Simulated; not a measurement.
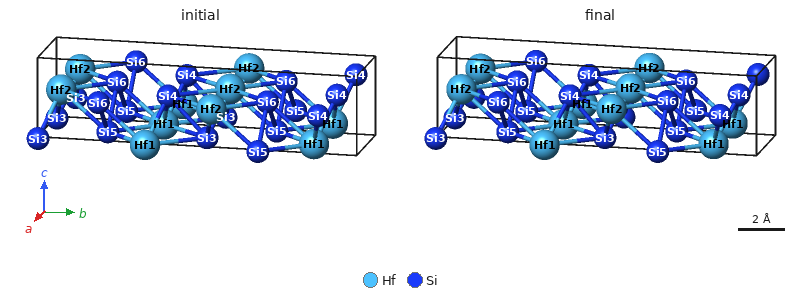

The structure of solid HfSi$_{2}$ (a generated structure, set up in Cmcm) (coarse preliminary run) before (left) and after (right) a relaxation, at one scale.

The picture is a ball-and-stick view of the conventional cell (2 times the calculation's cell), repeated 2 × 1 × 1 with one cell outlined, seen slightly off an axis. Lengths and directions refer to the drawn axes.

These are results of DFT PBE, scalar-relativistic, plane waves, PAW, not measurements. Set-up: plane-wave cutoff 420 eV; k-point mesh 6 × 6 × 6; occupations gaussian; smearing width 0.1 eV; no spin polarisation; cell and atoms relaxed; force threshold 0.05 eV/Å; at most 80 steps.

Question: Describe what moved and what it gained.

Answer: After 3 accepted moves (4 points after the start) the energy has fallen by 96.5 meV per cell of the calculation. The largest force component goes from 0.86 to 0.014 eV/Å. The pressure goes from 1.05 to −0.03 GPa. At 1 point the geometry stayed and the basis and grid were re-selected for the new cell (energy shift of 0.2 meV per cell of the calculation at most each time). The largest moves relative to the cell, 0.093 Å, are those of Si3 and Si4. Si3 goes along −b. By element the largest moves are Si 0.093 Å, Hf 0.014 Å. The drawn cell changes as follows: a 3.688 → 3.700 Å (+0.3 %), b 14.555 → 14.557 Å (0.0 %), c 3.629 → 3.654 Å (+0.7 %); the volume changes by +1.0 %. Near-neighbour distances that change, for instance: Si3–Si4 2.539 → 2.422 Å, Hf1–Si3 3.028 → 2.970 Å, Hf1–Si4 2.662 → 2.702 Å, Si5–Si6 2.587 → 2.600 Å. The space group stays Cmcm (No. 63).

Timing: a run of the PBE cell relaxation behind this (6 atoms in its input) took 36 s of wall time on 2 threads of Arm Neoverse V1, with a peak memory of 0.49 GiB. Launch command: `dft run input.yaml --threads 2 --pin off --max-ram 5632MiB --backend cpu --events-out ev --progress --plain --runs-dir out`. The host was shared with other jobs. The program was a development build.
